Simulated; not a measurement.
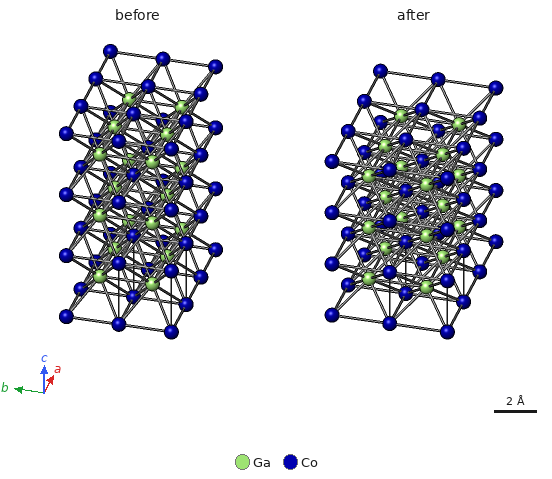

The structure of a crystal of GaCo (built on the CuAu (L1_0)_123 type) (coarse preliminary run) before (left) and after (right) a relaxation, at one scale.

Style: ball-and-stick. Shown: the cell of the calculation, repeated 3 × 2 × 3 with one cell outlined, from a free direction.

Case: CuAu (L1_0) type (P4/mmm, No. 123).

All numbers below come from DFT PBE, scalar-relativistic, plane waves, PAW. Settings: plane-wave cutoff 420 eV; k-point mesh 6 × 6 × 6; occupations gaussian; smearing width 0.1 eV; collinear spin; cell and atoms relaxed; force threshold 0.04 eV/Å; at most 70 steps.

Question: What changed between the two?

Answer: Over 6 accepted moves (9 points after the start) the energy falls by 85.0 meV per atom. All forces vanish by symmetry, so only the cell relaxes. Pressure: 4.45 GPa at the start and −0.11 GPa at the end. The line search rejected the trial step at point 7 of the run, counted from 0. At 2 points the geometry stayed and the basis and grid were re-selected for the new cell (energy shift of 3.5 meV per atom at most each time). No atom moves by more than 0.005 Å relative to the cell. Cell: a = b 2.622 → 2.879 Å (+9.8 %), c 3.437 → 2.887 Å (−16.0 %). Volume +1.2 %. Among the contacts that change: Co–Co 2.622 → 2.879 Å, Ga–Ga 2.622 → 2.879 Å, Co–Ga 2.528 → 2.495 Å. The space group (tolerance 0.01 Å) goes from P4/mmm (No. 123) to Pm-3m (No. 221). The program noted that the starting moments weren't kept. The run may lie on a higher electronic state than the lowest, so the end point isn't shown to be the ground-state structure.

Limits of the set-up: the k-point mesh may be coarse for a cell with partly filled bands.

The PBE cell relaxation behind this (2 atoms in its input) needed 20 s of wall time on one thread of Intel Xeon 6975P-C (Granite Rapids), with a peak memory of 0.37 GiB. Launch command: `dft run input.yaml --threads 1 --pin off --max-ram 2560MiB --backend cpu --events-out ev --progress --plain --runs-dir out`. The host was shared, so the time is rough. The program was a development build.
